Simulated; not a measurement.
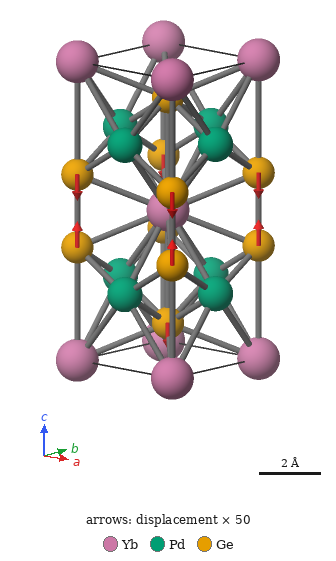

This is a relaxation of solid YbGe₂Pd₂ (a generated structure, set up in I4/mmm). The starting structure is drawn; red arrows show the displacements (the part carried along by the change of the cell is left out), magnified 50 times.

The picture is a ball-and-stick view of the conventional cell (2 times the calculation's cell), seen from a free direction. Lengths and directions refer to the drawn axes.

Theory: DFT PBEsol, scalar-relativistic, plane waves, PAW. Settings: plane-wave cutoff 420 eV; k-point mesh 10 × 10 × 10; occupations gaussian; smearing width 0.05 eV; no spin polarisation; cell and atoms relaxed; force threshold 0.005 eV/Å; at most 80 steps.

> Which element moves most?

Germanium: up to 0.018 Å, against 0.000 Å for palladium.

> Describe the change and its energy.

Over 3 accepted moves (5 points after the start) the energy falls by 0.5 meV per atom. The largest force component goes from 0.1 to 0.00024 eV/Å. Pressure: −0.03 GPa at the start and −0.01 GPa at the end. The line search rejected the trial step at point 3 of the run, counted from 0. The SCF was repeated once at an unchanged geometry on a basis and grid sized afresh for the cell, which shifted the energy by less than 0.05 meV per atom at most. The largest moves relative to the cell, 0.018 Å, are those of Ge atoms. Pd and Yb stay in place. The volume changes by −0.4 %, with a = b 4.231 → 4.205 Å (−0.6 %), c 10.066 → 10.154 Å (+0.9 %). Among the contacts that change: Ge–Yb 3.806 → 3.857 Å, Ge–Yb 3.234 → 3.214 Å, Ge–Ge 2.454 → 2.440 Å, Pd–Yb 3.288 → 3.296 Å. The space group stays I4/mmm (No. 139).

Limits of the set-up: 4f states are treated without a Hubbard U.

Timing: the PBEsol cell relaxation behind this (5 atoms in its input) took 32 s (wall time) on 8 threads of Arm Neoverse V1, with a peak memory of 0.83 GiB. Command: `dft run input.yaml --threads 8 --pin off --max-ram 14336MiB --backend cpu --events-out ev --progress --plain --runs-dir out`. The host was shared, and the program was a development build.
